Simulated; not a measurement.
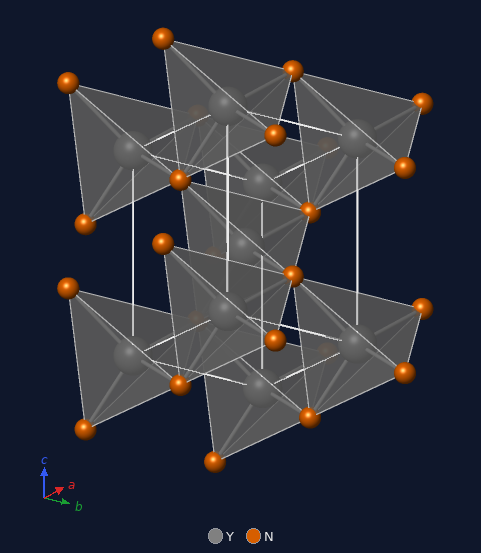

The crystal in a polyhedral representation, seen from a general direction. The frame is the conventional unit cell; atoms at its boundary are shown with their periodic copies. Some atoms of the next cells are drawn as well.

YN, space group I-4m2 (No. 119), a = 3.78 Å, b = 3.78 Å, c = 5.14 Å, α = 90.00°, β = 90.00°, γ = 90.00°.

Theory: DFT, PBE, plane waves, PAW. Numerical settings: plane waves up to 420 eV, k-points about 0.26 Å⁻¹ apart, Fermi-Dirac smearing of 0.02 eV, no spin polarisation.

Question: Classify it as metallic or gapped, with the value.

Answer: A semiconductor at this level, with a gap of 2.00 eV, indirect; the smallest direct gap is 2.11 eV.

Question: State the hydrostatic pressure.

Answer: The computed pressure is 0.1 GPa, close to zero. The stress isn't hydrostatic: its largest component is 0.7 GPa in size.

Its origin is a structure type filled with these elements by a generator (whether the compound takes this form wasn't checked). The cell was then strained or its atoms displaced on purpose. It was run through an electronic-structure code as a DFT input.

Time and hardware: the PBE single point behind this (2 atoms in its input) needed 0.8 s of wall time on 4 threads (processor not recorded). The program was a development build.
